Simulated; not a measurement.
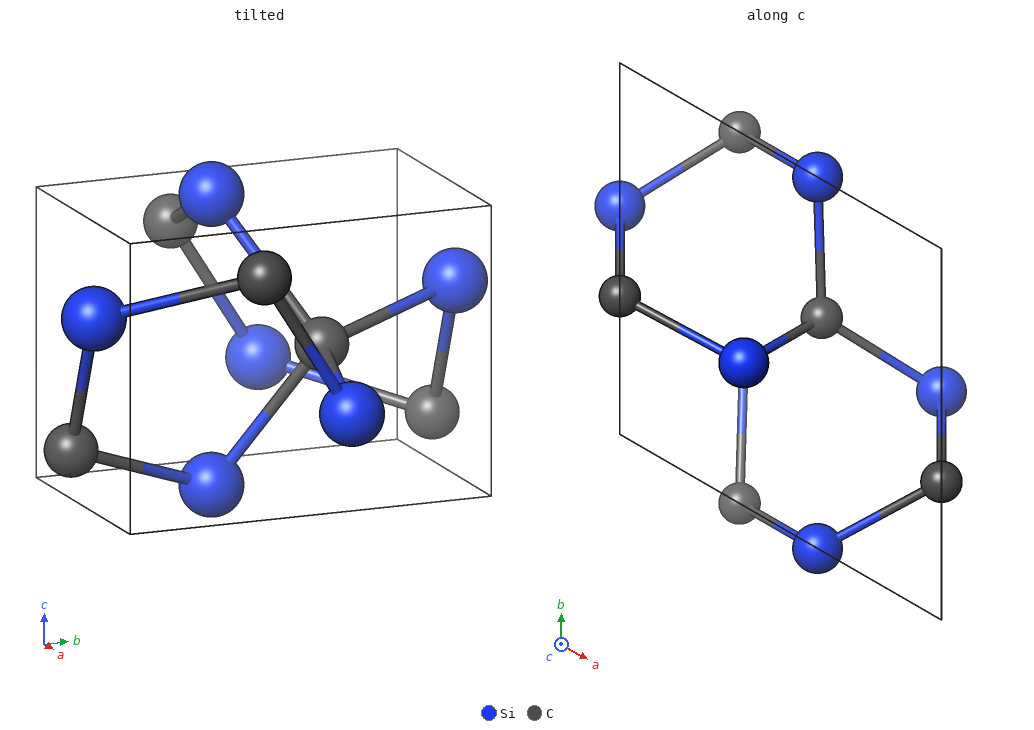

The crystal in a ball-and-stick representation, seen slightly off an axis and along the c axis. The wireframe shows the conventional unit cell. Cell: a = 4.91 Å, b = 4.91 Å, c = 3.00 Å, α = 90.00°, β = 90.00°, γ = 120.00°.

The structure was taken from a structure type filled with these elements by a generator (whether the compound takes this form wasn't checked). Earlier steps of the study may have refined or changed the cell and positions. A calculation with the program used it as input.

Notes on the structure:

The solid is SiC. The structure has P3_221 (No. 154) symmetry and a primitive hexagonal lattice. Content of the cell: 3 Si, 3 C (Z = 3). Each Si has four C in a distorted tetrahedral arrangement at about 1.9 Å. Around each C lie four Si in a distorted tetrahedral arrangement at about 1.9 Å. The bonds build a three-dimensional framework.

Method used: DFT PBE, scalar-relativistic, plane waves, PAW. It ran with a cutoff energy of 420 eV, the zone sampled with 6×6×10 points, Gaussian smearing of 0.02 eV, no spin polarisation.

Metal or not?

A semiconductor at this level, with a gap of 1.17 eV, indirect.

List the Bader charges.

Si +2.68 e; C -2.68 e.

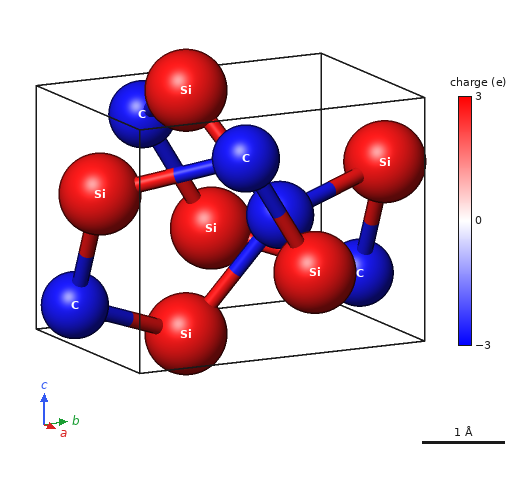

The atoms coloured by those charges. The run's cell of 6 atoms is drawn.

Are forces and stress small enough to call this relaxed?

Yes. All forces vanish to within 0.01 eV/Å. The pressure is 0.0 GPa, close to zero.

Time and hardware: the PBE single point behind this (6 atoms in its input) took 2 min of wall time on one thread of Arm Neoverse V1, with a peak memory of 0.38 GiB. The command was `dft run input.yaml --threads 1 --pin off --max-ram 2560MiB --backend cpu --events-out ev --progress --plain --runs-dir out`. The host was shared, and the program was a development build.
